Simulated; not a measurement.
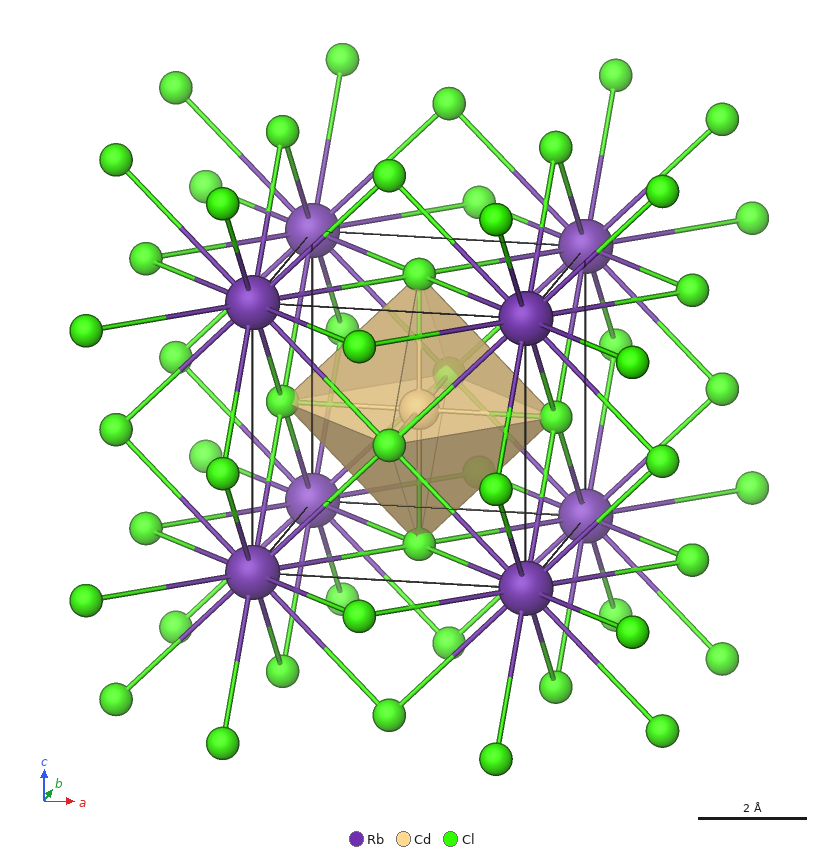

Drawn in the polyhedral manner and seen slightly off an axis. The wireframe shows the conventional unit cell. Some neighbours outside the box are added.

RbCdCl$_{3}$, cubic perovskite, space group Pm-3m (No. 221), a = 5.212 Å, b = 5.212 Å, c = 5.212 Å, α = 90.00°, β = 90.00°, γ = 90.00°. Starting structure: a structure type filled with these elements by a generator (whether the compound takes this form wasn't checked). Earlier steps of the study may have refined or changed the cell and positions. It went into a calculation with the program.

This one geometry was computed with an electronic-structure code (DFT, plane waves, PAW) at three levels of theory: HSE06, r2SCAN and PBE. It was relaxed beforehand with r2SCAN.

**How does the band gap change with the level of theory?**

PBE: a gap of 1.84 eV, indirect; r2SCAN: a gap of 2.54 eV, indirect; HSE06: a gap of 3.20 eV, indirect.

**Collect the results in a table.**

| level | cutoff (eV) | k-mesh of the run's cell | gap (eV) | pressure (GPa) |
| --- | --- | --- | --- | --- |
| HSE06 | 420 | 4×4×4 | 3.20 | 0.5 |
| r2SCAN | 500 | 6×6×6 | 2.54 | 0.0 |
| PBE | 420 | 6×6×6 | 1.84 | 1.3 |

Gaps are taken on the k-mesh or band path of each run.

Wall time of the runs with 5 atoms in the input: PBE single point, 9.4 s; r2SCAN single point, 20 s; HSE06 single point, 5.5 min. They ran on 4 threads of Intel Xeon at 2.5 GHz (Skylake/Cascade Lake). Each time covers all that its run computed. The hosts were shared, so the times are rough. The program was a development build.
